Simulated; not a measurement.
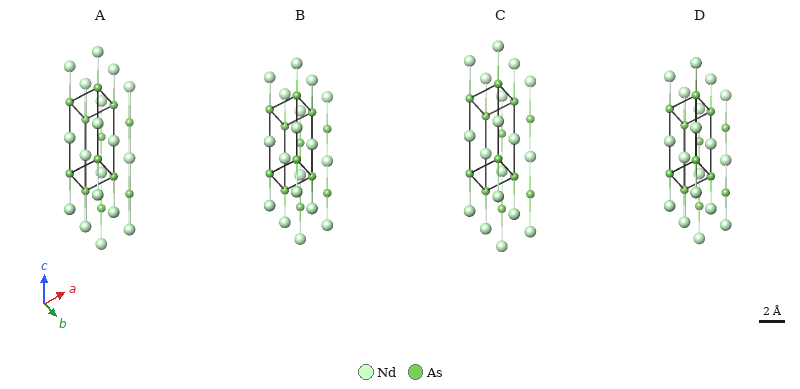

4 geometries from one relaxation of a crystal of NdAs (a generated structure, set up in P6/mmm) (coarse preliminary run), in shuffled order. The picture is a ball-and-stick view of the cell of the calculation, repeated 1 × 2 × 1 with one cell outlined, seen from a free direction.

The calculation used an electronic-structure code, DFT PBE, scalar-relativistic, plane waves, PAW; 4f electrons in the core of a trivalent norm-conserving potential. Settings: plane-wave cutoff 660 eV; k-point mesh 6 × 6 × 4; occupations gaussian; smearing width 0.1 eV; no spin polarisation; cell and atoms relaxed; force threshold 0.04 eV/Å; at most 70 steps.

Put them in the order of the run, from the start to the converged end.

Answer. C, A, B, D. They are steps 0, 1, 3, 6, at +385 meV per atom, +205 meV per atom, +12.9 meV per atom relative to the last. Over 5 accepted moves (6 points after the start) the energy falls by 385 meV per atom. All forces vanish by symmetry, so only the cell relaxes. Pressure: −7.25 GPa at the start and 0.01 GPa at the end. The SCF was repeated once at an unchanged geometry on a basis and grid sized afresh for the cell, which shifted the energy by 0.2 meV per atom at most. The atoms keep their places relative to the cell (all moves are under 0.005 Å). The volume changes by −26.7 %, with a = b 3.717 → 3.428 Å (−7.8 %), c 6.789 → 5.854 Å (−13.8 %). Near-neighbour distances that change, for instance: As–Nd 3.395 → 2.927 Å, Nd–Nd 3.717 → 3.428 Å. The space group stays P6/mmm (No. 191).

The PBE cell relaxation behind this (2 atoms in its input) needed 26 s of wall time on one thread of Arm Neoverse V1, with a peak memory of 0.36 GiB. Launch command: `dft run input.yaml --threads 1 --pin off --max-ram 2560MiB --backend cpu --events-out ev --progress --plain --runs-dir out`. The host was shared, so the time is rough. The program was a development build.
